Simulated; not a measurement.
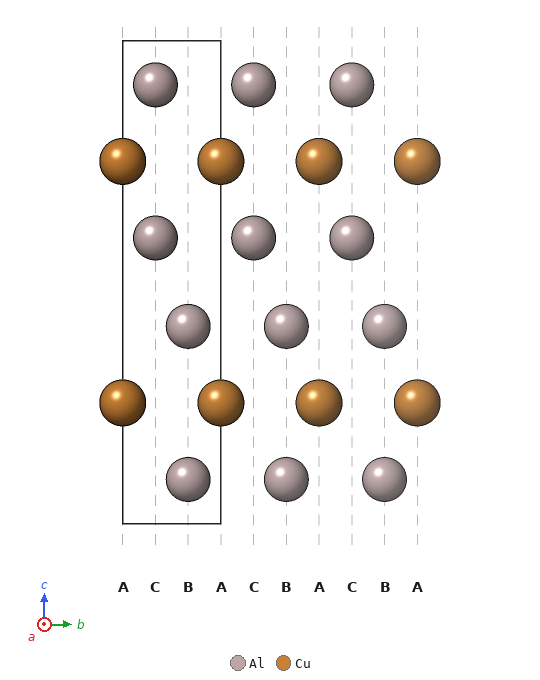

Projection along an edge of the hexagonal mesh, stacking direction c upwards. The dashed lines mark the three columns A (0, 0), B (1/3, 2/3) and C (2/3, 1/3). The sequence starts with the first layer at or above the cell's origin.

System Al2Cu; source of the atomic positions: the end point of a relaxation with DFT PBE, scalar-relativistic, plane waves, PAW; the starting structure was generated, so it need not be a known form of this composition.

Q: List the layers of one repeat.

A: Al(B) – Cu(A) – Al(B) – Al(C) – Cu(A) – Al(C) (six layers in 12.30 Å).

The PBE cell relaxation behind this (6 atoms in its input) took 7.5 min (wall time) on one thread (processor not recorded). The program was a development build.
